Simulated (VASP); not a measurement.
Geometry relaxation of Ti$_{2}$Si (part 7 of 7)

The same run, continued: Ti$_{2}$Si (3 atoms in the cell); Kohn-Sham DFT of a periodic cell, PBE, VASP PAW PBE potentials, recommended, no spin polarisation (VASP 6.6.1); cutoff 520 eV, 8×8×3 k-mesh, Gaussian smearing of 0.15 eV. The structure was made by a generator; it need not be a known phase. The run did not end well.

Geometry of the input (Å; fractional positions):
```
2.9597  0.0000  0.0000
-1.4799  2.5632  0.0000
0.0000  0.0000  6.3868
Ti 0.0000  0.0000  0.7380
Ti 0.0000  0.0000  0.2620
Si 0.0000  0.0000  0.0000
```

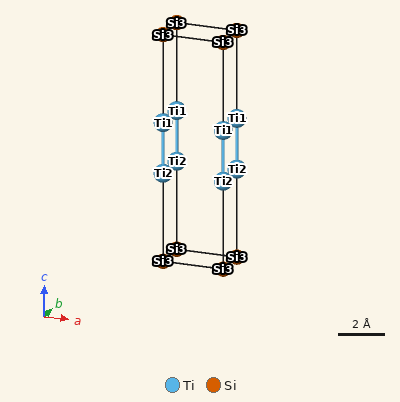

Figure 1. The geometry at step 17 of the log (ball-and-stick view of the cell of the calculation, seen slightly off an axis; atoms are numbered from 1 in the order of the input).

Trajectory as extended XYZ, continued
```
3
Lattice="3.0372 -0.0000 0.0000 -1.5186 2.6303 -0.0000 0.0000 0.0000 9.9938" Properties=species:S:1:pos:R:3:forces:R:3 step=10 energy=394.14264
Ti    0.0000    0.0000    5.9039    0.0000   0.0000 -24.1205
Ti    0.0000    0.0000    4.0899    0.0000   0.0000  24.1205
Si    0.0000    0.0000    0.0000    0.0000   0.0000   0.0000
3
Lattice="3.0401 -0.0000 0.0000 -1.5200 2.6328 -0.0000 0.0000 0.0000 10.0862" Properties=species:S:1:pos:R:3:forces:R:3 step=11 energy=949.68853
Ti    0.0000    0.0000    5.9545    0.0000   0.0000 200.6607
Ti    0.0000    0.0000    4.1316    0.0000   0.0000 -200.6607
Si    0.0000    0.0000    0.0000    0.0000   0.0000   0.0000
3
Lattice="3.3317 -0.0000 -0.0000 -1.6658 2.8853 0.0000 0.0000 -0.0000 9.7455" Properties=species:S:1:pos:R:3:forces:R:3 step=12 energy=310.51177
Ti    0.0000    0.0000    5.8831    0.0000   0.0000  -7.3339
Ti    0.0000    0.0000    3.8624    0.0000   0.0000   7.3339
Si    0.0000    0.0000    0.0000    0.0000   0.0000   0.0000
3
Lattice="3.3325 -0.0000 -0.0000 -1.6662 2.8860 0.0000 0.0000 -0.0000 9.7446" Properties=species:S:1:pos:R:3:forces:R:3 step=13 energy=496.76344
Ti    0.0000    0.0000    5.8829    0.0000   0.0000 108.8570
Ti    0.0000    0.0000    3.8616    0.0000   0.0000 -108.8570
Si    0.0000    0.0000    0.0000    0.0000   0.0000   0.0000
3
Lattice="3.4069 -0.0000 -0.0000 -1.7035 2.9505 -0.0000 0.0000 0.0000 10.0331" Properties=species:S:1:pos:R:3:forces:R:3 step=14 energy=257.47357
Ti   -1.7035    2.9505    6.1050    0.0000   0.0000  -8.5406
Ti    0.0000    0.0000    3.9280    0.0000   0.0000   8.5406
Si    0.0000    0.0000    0.0000    0.0000   0.0000   0.0000
3
Lattice="3.4072 -0.0000 -0.0000 -1.7036 2.9507 -0.0000 0.0000 0.0000 10.0340" Properties=species:S:1:pos:R:3:forces:R:3 step=15 energy=525.53649
Ti    0.0000    0.0000    6.1057    0.0000   0.0000 120.2730
Ti    0.0000    0.0000    3.9282    0.0000   0.0000 -120.2730
Si    0.0000    0.0000    0.0000    0.0000   0.0000   0.0000
3
Lattice="3.4634 -0.0000 -0.0000 -1.7317 2.9994 -0.0000 0.0000 -0.0000 10.1124" Properties=species:S:1:pos:R:3:forces:R:3 step=16 energy=262.81298
Ti   -1.7317    2.9994    6.1865    0.0000   0.0000 -16.3861
Ti    0.0000    0.0000    3.9259    0.0000   0.0000  16.3861
Si    0.0000    0.0000    0.0000    0.0000   0.0000   0.0000
3
Lattice="3.4635 -0.0000 -0.0000 -1.7317 2.9995 -0.0000 0.0000 -0.0000 10.1124" Properties=species:S:1:pos:R:3:forces:R:3 step=17 energy=814.75093
Ti    0.0000    0.0000    6.1866    0.0000   0.0000 162.1377
Ti    0.0000    0.0000    3.9259    0.0000   0.0000 -162.1377
Si    0.0000    0.0000    0.0000    0.0000   0.0000   0.0000
3
Lattice="3.5073 -0.0000 -0.0000 -1.7537 3.0374 -0.0000 0.0000 -0.0000 10.0936" Properties=species:S:1:pos:R:3:forces:R:3 step=18 energy=265.54595
Ti    0.0000    0.0000    6.1916    0.0000   0.0000 -18.8475
Ti    0.0000    0.0000    3.9020    0.0000   0.0000  18.8475
Si    0.0000    0.0000    0.0000    0.0000   0.0000   0.0000
3
Lattice="3.5073 -0.0000 -0.0000 -1.7537 3.0374 -0.0000 0.0000 -0.0000 10.0936" Properties=species:S:1:pos:R:3:forces:R:3 step=19 energy=597.02765
Ti    0.0000    0.0000    6.1916    0.0000   0.0000 127.7373
Ti    0.0000    0.0000    3.9020    0.0000   0.0000 -127.7373
Si    0.0000    0.0000    0.0000    0.0000   0.0000   0.0000
3
Lattice="3.5280 -0.0000 -0.0000 -1.7640 3.0554 -0.0000 0.0000 -0.0000 10.1376" Properties=species:S:1:pos:R:3:forces:R:3 step=20 energy=242.11049
Ti    0.0000    0.0000    6.2291    0.0000   0.0000 -13.3023
Ti    0.0000    0.0000    3.9085    0.0000   0.0000  13.3023
Si    0.0000    0.0000    0.0000    0.0000   0.0000   0.0000
3
Lattice="3.5280 -0.0000 -0.0000 -1.7640 3.0554 -0.0000 0.0000 -0.0000 10.1376" Properties=species:S:1:pos:R:3:forces:R:3 step=21 energy=590.89286
Ti    0.0000    0.0000    6.2291    0.0000   0.0000 121.5750
Ti    0.0000    0.0000    3.9085    0.0000   0.0000 -121.5750
Si    0.0000    0.0000    0.0000    0.0000   0.0000   0.0000
3
Lattice="3.5476 -0.0000 -0.0000 -1.7738 3.0723 -0.0000 0.0000 -0.0000 10.1646" Properties=species:S:1:pos:R:3:forces:R:3 step=22 energy=236.71642
Ti    0.0000    0.0000    6.2550    0.0000   0.0000 -13.5363
Ti    0.0000    0.0000    3.9096    0.0000   0.0000  13.5363
Si    0.0000    0.0000    0.0000    0.0000   0.0000   0.0000
3
Lattice="3.5476 -0.0000 -0.0000 -1.7738 3.0723 -0.0000 0.0000 -0.0000 10.1646" Properties=species:S:1:pos:R:3:forces:R:3 step=23 energy=379.03964
Ti    0.0000    0.0000    6.2550    0.0000   0.0000  94.7334
Ti    0.0000    0.0000    3.9096    0.0000   0.0000 -94.7334
Si    0.0000    0.0000    0.0000    0.0000   0.0000   0.0000
```

Outcome

| quantity | value |
| --- | --- |
| outcome | not converged |
| space group (tolerance 0.01 Å) | P6/mmm (191) |
| electrons treated | 28 |
| free energy | 379.0396 eV |
| Fermi energy | 62.810 eV |
| gap on the k-point mesh | none (metallic) |
| pressure | 134.56 GPa |
| final volume | 110.79 Å³ |
| largest force (length of the vector) at the end | 94.733 eV/Å |
| final cell | a = 3.548 Å, b = 3.548 Å, c = 10.165 Å, α = 90.00°, β = 90.00°, γ = 120.00° |
| wall time | 11 min |
| peak memory | 0.16 GiB |

What went wrong

The run did not converge. Its last values aren't those of a finished run.

Hardware: one MPI rank of Intel Xeon 6975P-C (Granite Rapids). The host was shared with other jobs.
